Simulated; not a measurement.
**Geometry relaxation of NbN (part 2 of 3)**

The same run, continued: NbN (4 atoms in the cell); DFT with r2SCAN, PAW plane waves, spin-polarised; cutoff 500 eV, 7×7×7 k-mesh, Fermi–Dirac smearing, collinear spins. The structure is a generated one, with these elements put on the sites of a known structure type; it need not be a known phase.

Geometry of the input (Å; fractional positions):
```
4.4100  2.2050  2.2050
2.2050  4.4100  2.2050
2.2050  2.2050  4.4100
Nb 0.0000  0.0000  0.0000
Nb 0.5000  0.5000  0.5000
N  0.2500  0.2500  0.2500
N  0.7500  0.7500  0.7500
```

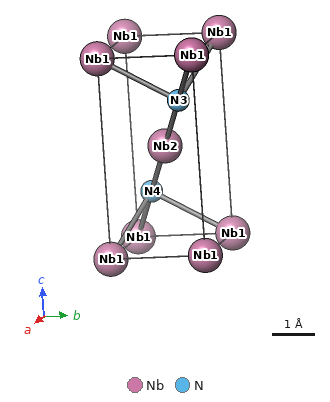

**Figure 1.** The geometry at step 1 of the log (ball-and-stick view of the reduced cell, seen slightly off an axis; atoms are numbered from 1 in the order of the input).

### The program's output, continued
```
SCF iter   1: F=-9901.343811 eV  HF=-9901.342964 eV  |F-HF|=8.47e-4  |Δ(HF+E_count)|=         —  Δρ=6.65e-4 (↑2.98e-4 ↓6.65e-4)  dr2=2.84e-4  dr2_τ=3.21e-4  dr2_m=3.30e-5  M=-0.003 μB ∫|m|=0.009 μB  β_m=0.47  ethr=5.47e-7  ⟨swp⟩=3.3  Hψ=13326  notcnv=0
preconditioner: auto → Kerker (q_TF=auto, 2.649 Å⁻¹)  [metal: Δε(μ)=0.036 eV  Ē_g=9.792 eV  σ=0.100 eV  W_gap=0.09  n_scr=16 (ndim 8)  ℏωp=25.3 eV  f_vac=0.000  D(μ)=2.15/eV (n_scr^D=22)]
spin=Collinear: Kerker preconditioning applied to the charge; magnetization (m = ρ↑ − ρ↓) channel mixes plain (no charge-response kernel on spin).
SCF iter   2: F=-9901.343966 eV  HF=-9901.343948 eV  |F-HF|=1.80e-5  |Δ(HF+E_count)|=   9.84e-4  Δρ=4.02e-4 (↑2.23e-4 ↓4.02e-4)  dr2=8.95e-5  dr2_τ=1.98e-6  dr2_m=1.52e-5  M=-0.002 μB ∫|m|=0.006 μB  β_m=0.49  ethr=5.47e-7  ⟨swp⟩=2.0  Hψ=3756  notcnv=0  κ⁻¹=1.0e0(r=1)
SCF iter   3: F=-9901.343995 eV  HF=-9901.343985 eV  |F-HF|=9.69e-6  |Δ(HF+E_count)|=   3.69e-5  Δρ=2.29e-4 (↑1.41e-4 ↓2.29e-4)  dr2=3.47e-5  dr2_τ=3.24e-7  dr2_m=3.92e-6  M=-0.001 μB ∫|m|=0.004 μB  β_m=1.05  ethr=2.49e-7  ⟨swp⟩=2.5  Hψ=3077  notcnv=0  κ⁻¹=6.0e-2(r=2)
SCF iter   4: F=-9901.344003 eV  HF=-9901.344001 eV  |F-HF|=2.30e-6  |Δ(HF+E_count)|=   1.61e-5  Δρ=8.69e-5 (↑8.44e-5 ↓8.69e-5)  dr2=1.04e-5  dr2_τ=4.95e-8  dr2_m=7.27e-8  M=-0.000 μB ∫|m|=0.001 μB  β_m=0.47  ethr=9.63e-8  ⟨swp⟩=2.2  Hψ=3390  notcnv=0  κ⁻¹=3.7e-3(r=3)
SCF iter   5: F=-9901.344005 eV  HF=-9901.344004 eV  |F-HF|=1.74e-6  |Δ(HF+E_count)|=   2.57e-6  Δρ=4.60e-5 (↑4.60e-5 ↓4.05e-5)  dr2=1.84e-6  dr2_τ=2.15e-8  dr2_m=2.30e-7  M=0.000 μB ∫|m|=0.001 μB  β_m=0.65  ethr=2.90e-8  ⟨swp⟩=2.1  Hψ=3282  notcnv=0  κ⁻¹=1.3e-3(r=4)
SCF iter   6: F=-9901.344006 eV  HF=-9901.344005 eV  |F-HF|=7.13e-7  |Δ(HF+E_count)|=   1.38e-6  Δρ=3.12e-5 (↑2.56e-5 ↓3.12e-5)  dr2=4.28e-7  dr2_τ=9.48e-9  dr2_m=1.38e-7  M=0.000 μB ∫|m|=0.001 μB  β_m=0.58  ethr=5.10e-9  ⟨swp⟩=2.1  Hψ=2982  notcnv=0  κ⁻¹=1.8e-4(r=5)
iter 7 did not close the SCF: its close was put off for a magnetic moment that had not settled (scf_convergence_deferred on its scf_iter line)
SCF iter   7: F=-9901.344006 eV  HF=-9901.344006 eV  |F-HF|=7.10e-8  |Δ(HF+E_count)|=   9.23e-7  Δρ=1.08e-5 (↑1.08e-5 ↓7.66e-6)  dr2=4.09e-8  dr2_τ=1.72e-9  dr2_m=7.44e-9  M=0.000 μB ∫|m|=0.000 μB  β_m=1.20  ethr=1.11e-9  ⟨swp⟩=9.0  Hψ=14043  notcnv=0  κ⁻¹=1.3e-5(r=6)
iter 8 did not close the SCF: its close was put off for a magnetic moment that had not settled (scf_convergence_deferred on its scf_iter line)
SCF iter   8: F=-9901.344006 eV  HF=-9901.344006 eV  |F-HF|=2.72e-8  |Δ(HF+E_count)|=   6.15e-8  Δρ=5.29e-6 (↑5.29e-6 ↓4.13e-6)  dr2=9.96e-9  dr2_τ=4.11e-10  dr2_m=7.10e-10  M=0.000 μB ∫|m|=0.000 μB  β_m=0.30  ethr=1.14e-10  ⟨swp⟩=5.3  Hψ=11918  notcnv=0  κ⁻¹=9.6e-6(r=7)
iter 9 did not close the SCF: its close was put off for a magnetic moment that had not settled (scf_convergence_deferred on its scf_iter line)
SCF iter   9: F=-9901.344006 eV  HF=-9901.344006 eV  |F-HF|=1.02e-8  |Δ(HF+E_count)|=   2.05e-8  Δρ=2.42e-6 (↑2.04e-6 ↓2.42e-6)  dr2=1.32e-9  dr2_τ=7.56e-11  dr2_m=7.77e-10  M=0.000 μB ∫|m|=0.000 μB  β_m=0.35  ethr=2.77e-11  ⟨swp⟩=5.1  Hψ=11194  notcnv=0  κ⁻¹=8.0e-7(r=8)
iter 10 did not close the SCF: its close was put off for a magnetic moment that had not settled (scf_convergence_deferred on its scf_iter line)
SCF iter  10: F=-9901.344006 eV  HF=-9901.344006 eV  |F-HF|=1.22e-9  |Δ(HF+E_count)|=   9.95e-9  Δρ=1.13e-6 (↑7.90e-7 ↓1.13e-6)  dr2=2.10e-10  dr2_τ=1.32e-11  dr2_m=2.16e-10  M=-0.000 μB ∫|m|=0.000 μB  β_m=0.42  ethr=3.67e-12  ⟨swp⟩=4.8  Hψ=10569  notcnv=0  κ⁻¹=3.2e-6(r=8)
SCF iter  11: F=-9901.344006 eV  HF=-9901.344006 eV  |F-HF|=2.22e-10  |Δ(HF+E_count)|=   1.32e-9  Δρ=2.34e-7 (↑2.34e-7 ↓2.29e-7)  dr2=1.39e-11  dr2_τ=5.82e-13  dr2_m=1.27e-11  M=0.000 μB ∫|m|=0.000 μB  ethr=1.00e-12  ⟨swp⟩=4.6  Hψ=10399  notcnv=0
the starting moments were not kept: the SCF closed with an absolute magnetisation of 1.0e-5 μB, where they sum to 4 μB in size (2 sites). That is at most 0.1 of that sum. Measured as dr2_m measures the in/out step, that magnetisation stands 2.0e-11 eV from none, at or under the dr2_threshold of 4.0e-7 eV: it is no larger than a step whose dr2_m would equal this threshold.
SCF 2 converged in 11 iterations: F = -9901.344006 eV  dr2 = 1.39e-11
relax step   2: F+E_penalty+E_count = -9901.34400603 eV  Δ(F+E_penalty+E_count) = -5.266e-4 eV  max|allowed force component| = 1.551e-28 eV/Å  Δτ_max = 0.0000 Å  P = -0.167 GPa  Ω = 42.960 Å³  energy of the carried Pulay correction = -5.504e-5 eV  (11 SCF iters, dr2 threshold 4.00e-7 eV, accepted)
Crystal: 4 atoms, lattice volume = 42.938 Å³
iter 1 solved again at ethr=2.08e-8 eV; its pass at ethr=3.10e-3 eV (dr2=7.48e-6 eV) is discarded
SCF iter   1: F=-9901.344045 eV  HF=-9901.344015 eV  |F-HF|=3.02e-5  |Δ(HF+E_count)|=         —  Δρ=1.10e-4 (↑5.98e-5 ↓1.10e-4)  dr2=8.78e-6  dr2_τ=9.64e-6  dr2_m=9.25e-7  M=0.001 μB ∫|m|=0.002 μB  β_m=0.49  ethr=2.08e-8  ⟨swp⟩=3.2  Hψ=12681  notcnv=0
preconditioner: auto → Kerker (q_TF=auto, 2.649 Å⁻¹)  [metal: Δε(μ)=0.045 eV  Ē_g=9.800 eV  σ=0.100 eV  W_gap=0.11  n_scr=16 (ndim 8)  ℏωp=25.3 eV  f_vac=0.000  D(μ)=2.15/eV (n_scr^D=22)]
spin=Collinear: Kerker preconditioning applied to the charge; magnetization (m = ρ↑ − ρ↓) channel mixes plain (no charge-response kernel on spin).
SCF iter   2: F=-9901.344050 eV  HF=-9901.344050 eV  |F-HF|=4.29e-7  |Δ(HF+E_count)|=   3.50e-5  Δρ=6.82e-5 (↑4.63e-5 ↓6.82e-5)  dr2=3.50e-6  dr2_τ=5.48e-8  dr2_m=4.13e-7  M=0.001 μB ∫|m|=0.001 μB  β_m=0.52  ethr=2.08e-8  ⟨swp⟩=2.0  Hψ=3737  notcnv=0  κ⁻¹=1.0e0(r=1)
SCF iter   3: F=-9901.344051 eV  HF=-9901.344051 eV  |F-HF|=2.20e-7  |Δ(HF+E_count)|=   7.65e-7  Δρ=3.59e-5 (↑2.48e-5 ↓3.59e-5)  dr2=9.35e-7  dr2_τ=1.83e-8  dr2_m=9.53e-8  M=0.000 μB ∫|m|=0.001 μB  β_m=0.72  ethr=9.73e-9  ⟨swp⟩=2.4  Hψ=3020  notcnv=0  κ⁻¹=1.2e-1(r=2)
SCF iter   4: F=-9901.344051 eV  HF=-9901.344051 eV  |F-HF|=8.06e-8  |Δ(HF+E_count)|=   3.62e-7  Δρ=1.77e-5 (↑1.55e-5 ↓1.77e-5)  dr2=3.41e-7  dr2_τ=2.23e-9  dr2_m=7.52e-9  M=0.000 μB ∫|m|=0.000 μB  β_m=0.30  ethr=2.60e-9  ⟨swp⟩=2.6  Hψ=3409  notcnv=0  κ⁻¹=4.6e-3(r=3)
iter 5 did not close the SCF: its close was put off for a magnetic moment that had not settled (scf_convergence_deferred on its scf_iter line)
SCF iter   5: F=-9901.344051 eV  HF=-9901.344051 eV  |F-HF|=4.15e-8  |Δ(HF+E_count)|=   1.14e-7  Δρ=8.14e-6 (↑8.14e-6 ↓6.84e-6)  dr2=6.98e-8  dr2_τ=6.06e-10  dr2_m=3.82e-9  M=0.000 μB ∫|m|=0.000 μB  β_m=0.46  ethr=3.56e-10  ⟨swp⟩=7.4  Hψ=11552  notcnv=0  κ⁻¹=1.7e-3(r=4)
iter 6 did not close the SCF: its close was put off for a magnetic moment that had not settled (scf_convergence_deferred on its scf_iter line)
SCF iter   6: F=-9901.344051 eV  HF=-9901.344051 eV  |F-HF|=2.36e-8  |Δ(HF+E_count)|=   2.84e-8  Δρ=5.88e-6 (↑4.50e-6 ↓5.88e-6)  dr2=1.24e-8  dr2_τ=2.99e-10  dr2_m=5.87e-9  M=-0.000 μB ∫|m|=0.000 μB  β_m=0.65  ethr=1.94e-10  ⟨swp⟩=5.5  Hψ=11660  notcnv=0  κ⁻¹=1.3e-4(r=5)
iter 7 did not close the SCF: its close was put off for a magnetic moment that had not settled (scf_convergence_deferred on its scf_iter line)
SCF iter   7: F=-9901.344051 eV  HF=-9901.344051 eV  |F-HF|=1.35e-9  |Δ(HF+E_count)|=   2.91e-8  Δρ=1.40e-6 (↑1.40e-6 ↓8.70e-7)  dr2=7.43e-10  dr2_τ=2.85e-11  dr2_m=1.50e-10  M=-0.000 μB ∫|m|=0.000 μB  β_m=1.20  ethr=3.44e-11  ⟨swp⟩=5.3  Hψ=11498  notcnv=0  κ⁻¹=6.2e-6(r=6)
SCF iter   8: F=-9901.344051 eV  HF=-9901.344051 eV  |F-HF|=6.04e-10  |Δ(HF+E_count)|=   1.06e-9  Δρ=6.87e-7 (↑6.87e-7 ↓6.29e-7)  dr2=2.18e-10  dr2_τ=9.69e-12  dr2_m=1.19e-11  M=-0.000 μB ∫|m|=0.000 μB  ethr=2.06e-12  ⟨swp⟩=4.5  Hψ=10739  notcnv=0
the starting moments were not kept: the SCF closed with an absolute magnetisation of 1.5e-5 μB, where they sum to 4 μB in size (2 sites). That is at most 0.1 of that sum. Measured as dr2_m measures the in/out step, that magnetisation stands 3.8e-11 eV from none, at or under the dr2_threshold of 1.3e-7 eV: it is no larger than a step whose dr2_m would equal this threshold.
SCF 3 converged in 8 iterations: F = -9901.344051 eV  dr2 = 2.18e-10
relax step   3: F+E_penalty+E_count = -9901.34405141 eV  Δ(F+E_penalty+E_count) = -4.537e-5 eV  max|allowed force component| = 1.168e-28 eV/Å  Δτ_max = 0.0000 Å  P = +0.001 GPa  Ω = 42.938 Å³  energy of the carried Pulay correction = -3.928e-5 eV  (8 SCF iters, dr2 threshold 1.28e-7 eV, accepted)
Initial wavefunctions: pseudopotential atomic-orbital guess (no wavefunctions were taken with the density)
iter 1 solved again at ethr=3.92e-8 eV; its pass at ethr=3.10e-3 eV (dr2=1.41e-5 eV) is discarded
SCF iter   1: F=-9901.344110 eV  HF=-9901.344107 eV  |F-HF|=3.25e-6  |Δ(HF+E_count)|=         —  Δρ=1.98e-5 (↑1.98e-5 ↓1.98e-5)  dr2=2.15e-8  dr2_τ=2.54e-8  dr2_m=1.18e-11  M=-0.000 μB ∫|m|=0.000 μB  β_m=0.93  ethr=3.92e-8  ⟨swp⟩=3.1  Hψ=16442  notcnv=0
preconditioner: auto → Kerker (q_TF=auto, 2.649 Å⁻¹)  [metal: Δε(μ)=0.046 eV  Ē_g=9.799 eV  σ=0.100 eV  W_gap=0.11  n_scr=16 (ndim 8)  ℏωp=25.3 eV  f_vac=0.000  D(μ)=2.15/eV (n_scr^D=22)]
spin=Collinear: Kerker preconditioning applied to the charge; magnetization (m = ρ↑ − ρ↓) channel mixes plain (no charge-response kernel on spin).
SCF iter   2: F=-9901.344109 eV  HF=-9901.344107 eV  |F-HF|=1.83e-6  |Δ(HF+E_count)|=   4.14e-7  Δρ=1.39e-5 (↑1.39e-5 ↓1.39e-5)  dr2=1.06e-8  dr2_τ=2.53e-8  dr2_m=4.70e-12  M=-0.000 μB ∫|m|=0.000 μB  β_m=1.20  ethr=5.97e-11  ⟨swp⟩=2.2  Hψ=3192  notcnv=0  κ⁻¹=1.0e0(r=1)
SCF iter   3: F=-9901.344109 eV  HF=-9901.344109 eV  |F-HF|=3.35e-7  |Δ(HF+E_count)|=   1.49e-6  Δρ=6.07e-6 (↑6.07e-6 ↓6.06e-6)  dr2=2.18e-9  dr2_τ=4.70e-9  dr2_m=3.92e-13  M=-0.000 μB ∫|m|=0.000 μB  β_m=0.30  ethr=2.95e-11  ⟨swp⟩=2.0  Hψ=2831  notcnv=0  κ⁻¹=2.6e-1(r=2)
SCF iter   4: F=-9901.344109 eV  HF=-9901.344109 eV  |F-HF|=3.53e-10  |Δ(HF+E_count)|=   3.35e-7  Δρ=4.07e-7 (↑4.07e-7 ↓3.97e-7)  dr2=6.75e-11  dr2_τ=8.31e-12  dr2_m=3.88e-13  M=-0.000 μB ∫|m|=0.000 μB  β_m=0.30  ethr=6.04e-12  ⟨swp⟩=2.3  Hψ=3517  notcnv=0  κ⁻¹=1.0e-3(r=3)
SCF iter   5: F=-9901.344109 eV  HF=-9901.344109 eV  |F-HF|=2.87e-10  |Δ(HF+E_count)|=  8.00e-11  Δρ=2.56e-7 (↑2.56e-7 ↓2.47e-7)  dr2=2.17e-11  dr2_τ=4.53e-12  dr2_m=2.15e-13  M=-0.000 μB ∫|m|=0.000 μB  ethr=1.00e-12  ⟨swp⟩=5.1  Hψ=8064  notcnv=0
the starting moments were not kept: the SCF closed with an absolute magnetisation of 1.2e-6 μB, where they sum to 4 μB in size (2 sites). That is at most 0.1 of that sum. Measured as dr2_m measures the in/out step, that magnetisation stands 2.9e-13 eV from none, at or under the dr2_threshold of 4.0e-11 eV: it is no larger than a step whose dr2_m would equal this threshold.
SCF 4 converged in 5 iterations: F = -9901.344109 eV  dr2 = 2.17e-11
relax step   4: F+E_penalty+E_count = -9901.34410903 eV  Δ(F+E_penalty+E_count) = -5.763e-5 eV  max|allowed force component| = 4.649e-28 eV/Å  Δτ_max = 0.0000 Å  P = +0.001 GPa  Ω = 42.938 Å³  stress off target by 3.10e-3 GPa  SCF on the basis re-selected at this cell (its energy is not comparable with the rows above)  (5 SCF iters)
basis re-selected at this cell: Δ(F+E_penalty+E_count) = -5.763e-5 eV, ΔP = -0.000 GPa vs the last step (what re-selecting the basis moved, of the pressure what is left beyond the Pulay correction that the steps carried, after the strain that the cell walked since its last selection, with what the two solves' SCF thresholds leave and, on support functions, any second-order correction that the steps lacked; it is no measure of the basis error at this ecutwfc). This SCF's stress stands 3.10e-3 GPa from its target on what of the cell is left free (relax.cell.stress_tol is 5.00e-2 GPa) and its largest allowed force component is 4.65e-28 eV/Å (relax.f_tol is 3.00e-2 eV/Å): within both
SCF converged after 5 iterations
Stability not checked: this state was not tested for a lower state beside it, because the mixer in use, unlike msr1, does not test its closes by its own steps (another_mixer; see scf.mixing.algorithm and scf.lower_state_search)
Magnetization: -0.0000 μB (18.0000 up, 18.0000 down)
Absolute magnetization: 0.0000 μB (∫|ρ↑−ρ↓|, with the PAW one-centre terms)
Spin contamination: 0.0000 ħ² per cell (⟨S²⟩ above its minimum at these occupations)
Per-site moments (μB) at R_I (Å): [(-8.306171266986368e-8, 0.9099607415323221), (-8.306171266986381e-8, 0.9099607415323232), (4.5119135986962706e-8, 0.9099607415323232), (4.511913598696275e-8, 0.9099607415323221)]
Free energy (F): -9901.344109 eV
Harris-Foulkes:  -9901.344109 eV  (|F-HF|=2.87e-10)
Internal energy: -9901.275837 eV  (E = F + TS)
E sigma→0 (E₀):  -9901.309973 eV
Entropy (-TS):   -0.068272 eV (-17.068 meV/atom)
Fermi energy:    20.431464 eV
--- Per-component energies (eV) ---
  E_band       = -55.922186
  E_kinetic    = 1055.734806
  E_local      = -1459.933324  (includes V_loc(G=0)·N_el)
  E_nonlocal   = 326.226182
  E_hartree    = 441.162589
  E_xc         = -461.663112
  E_vxc        = -645.498877  (∫ρ·V_xc dr)
  E_paw        = -6436.934125  (= ΣΔE_a)
  E_vpaw       = -253.555503  (= ΣTr[D̂ρ^β])
  E_aug_tail   = 0.000039  (compensation charges beyond the density's cutoff)
  E_vtau       = 38.779284  (kinetic-family band-sum trace: ∫τ·v_τ [+ j·A + Jᵃ·Aᵃ] dr)
  E_ewald      = -3365.424903
  E_core_change = -0.443991  (= ΣΔE_core)
  E_smearing   = -0.068272  (= −TS)
  E_closure    = 0.000000  (closes the sum)
  Σ components = -9901.344109   (vs F -9901.344109, Δ=0.00e0)
--- Forces (eV/Å), atoms counted from 1 ---
  atom   1  Nb     0.00000000    -0.00000000     0.00000000
  atom   2  Nb    -0.00000000     0.00000000    -0.00000000
  atom   3  N     -0.00000000     0.00000000    -0.00000000
  atom   4  N      0.00000000     0.00000000     0.00000000
  max |Σ_I F_I| component: 7.87e-28 eV/Å
--- Stress (GPa, compression-positive) ---
        0.000675      -0.001886      -0.001886
       -0.001886       0.000675      -0.001886
       -0.001886      -0.001886       0.000675
  P = ⅓ Tr σ = 0.0007 GPa (0.007 kbar)
--- Band table (eV; the first three rows and the last of 88) ---
  k-point 0 ↑: bands = ["-37.9058", "-37.7662", "-13.9009", "-12.9424", "-12.9424", "-12.8508", "-12.8508", "-12.8364", "1.7918", "4.2744", "11.0062", "13.0400", "13.0400", "16.8248", "16.8248", "16.8583", "18.3827", "18.3827", "18.4724", "20.3993", "20.3993", "21.9450", "21.9450", "22.4996"]
  k-point 1 ↑: bands = ["-37.8825", "-37.7567", "-13.8171", "-13.0788", "-13.0176", "-12.9698", "-12.8866", "-12.8607", "2.1667", "3.9561", "11.5174", "13.2692", "13.4362", "14.8732", "15.9203", "16.0007", "18.2633", "19.4009", "19.5149", "21.0640", "21.1994", "21.7753", "22.1350", "22.2664"]
  k-point 2 ↑: bands = ["-37.8260", "-37.7390", "-13.6035", "-13.3777", "-13.3692", "-13.0277", "-12.9691", "-12.9419", "2.9140", "3.4615", "12.4260", "12.9181", "13.7552", "14.0247", "14.7258", "15.0731", "18.1008", "20.1839", "20.9670", "21.2405", "21.7437", "22.0571", "22.6149", "24.2030"]
  k-point 43 ↓: bands = ["-37.8242", "-37.8158", "-13.4459", "-13.3697", "-13.0391", "-12.9723", "-12.9482", "-12.8842", "2.9197", "3.1672", "12.7825", "12.9028", "13.7759", "14.6674", "14.7224", "15.0622", "18.0579", "19.6821", "20.1289", "20.9705", "21.2381", "21.5361", "22.6550", "22.7766"]
--- Relaxed structure (3 steps of the walk, 3 accepted, 1 SCFs on fresh bases) ---
  F+E_penalty+E_count = -9901.34410903 eV   max|allowed force component| = 4.649e-28 eV/Å   (the final SCF, on the basis selected at the relaxed cell)
  cell:  # Å, volume = 42.9383 Å³
    - [4.402775174774224, 2.1922508157222826, 2.1922508157222826]
    - [2.1922508157222826, 4.402775174774224, 2.1922508157222826]
    - [2.1922508157222826, 2.1922508157222826, 4.402775174774223]
  atoms:
    - { symbol: Nb, position: [-2.3293080928805293e-35, 1.841695839790529e-35, 2.3811968571658422e-36] }
    - { symbol: Nb, position: [0.49999999999999994, 0.49999999999999994, 0.4999999999999999] }
    - { symbol: N, position: [0.24999999999999997, 0.24999999999999997, 0.24999999999999994] }
    - { symbol: N, position: [0.7499999999999998, 0.7499999999999998, 0.7499999999999998] }
--- Löwdin populations: 4 sites ---
  site symbol       q [e]    m [muB]
     0     Nb     12.2493    -0.0000
     1     Nb     12.2493    -0.0000
     2      N      5.6842     0.0000
     3      N      5.6842     0.0000
  spilling = 0.003695 (of n_electrons = 36.000000)
--- Bader charges: 4 sites ---
  site symbol  charge [e]  shift [e]    m [muB]
     0     Nb      1.8415     0.0010     0.0000
     1     Nb      1.8415     0.0010     0.0000
     2      N     -1.8415     0.0010     0.0000
     3      N     -1.8415     0.0010     0.0000
  estimated error of the sums over rays = 4.3e-4 e
```

### Trajectory as extended XYZ (Å, eV, eV/Å), 4 frames, from step=1 to step=4
```
4
Lattice="4.4100 2.2050 2.2050 2.2050 4.4100 2.2050 2.2050 2.2050 4.4100" Properties=species:S:1:pos:R:3:forces:R:3 step=1 energy=-9901.34348 pressure_GPa=0.42
Nb    0.0000    0.0000    0.0000    0.0000   0.0000   0.0000
Nb    4.4100    4.4100    4.4100    0.0000   0.0000   0.0000
N     2.2050    2.2050    2.2050    0.0000   0.0000   0.0000
N     6.6150    6.6150    6.6150    0.0000   0.0000   0.0000
4
Lattice="4.4018 2.1901 2.1901 2.1901 4.4018 2.1901 2.1901 2.1901 4.4018" Properties=species:S:1:pos:R:3:forces:R:3 step=2 energy=-9901.34401 pressure_GPa=-0.17
Nb    0.0000    0.0000    0.0000    0.0000   0.0000   0.0000
Nb    4.3910    4.3910    4.3910    0.0000   0.0000   0.0000
N     2.1955    2.1955    2.1955    0.0000   0.0000   0.0000
N     6.5865    6.5865    6.5865    0.0000   0.0000   0.0000
4
Lattice="4.4028 2.1923 2.1923 2.1923 4.4028 2.1923 2.1923 2.1923 4.4028" Properties=species:S:1:pos:R:3:forces:R:3 step=3 energy=-9901.34405 pressure_GPa=0.00
Nb    0.0000    0.0000    0.0000    0.0000   0.0000   0.0000
Nb    4.3936    4.3936    4.3936    0.0000   0.0000   0.0000
N     2.1968    2.1968    2.1968    0.0000   0.0000   0.0000
N     6.5905    6.5905    6.5905    0.0000   0.0000   0.0000
4
Lattice="4.4028 2.1923 2.1923 2.1923 4.4028 2.1923 2.1923 2.1923 4.4028" Properties=species:S:1:pos:R:3:forces:R:3 step=4 energy=-9901.34411 pressure_GPa=0.00
Nb    0.0000    0.0000    0.0000    0.0000   0.0000   0.0000
Nb    4.3936    4.3936    4.3936    0.0000   0.0000   0.0000
N     2.1968    2.1968    2.1968    0.0000   0.0000   0.0000
N     6.5905    6.5905    6.5905    0.0000   0.0000   0.0000
```

Timing: the run behind this (4 atoms in its input) took 74 s of wall time on 2 threads (processor not recorded). Command: `dft run input.yaml --threads 2 --pin off --max-ram 4096MiB --backend cpu --events-out ev --progress --plain --runs-dir out`. The program was a development build.
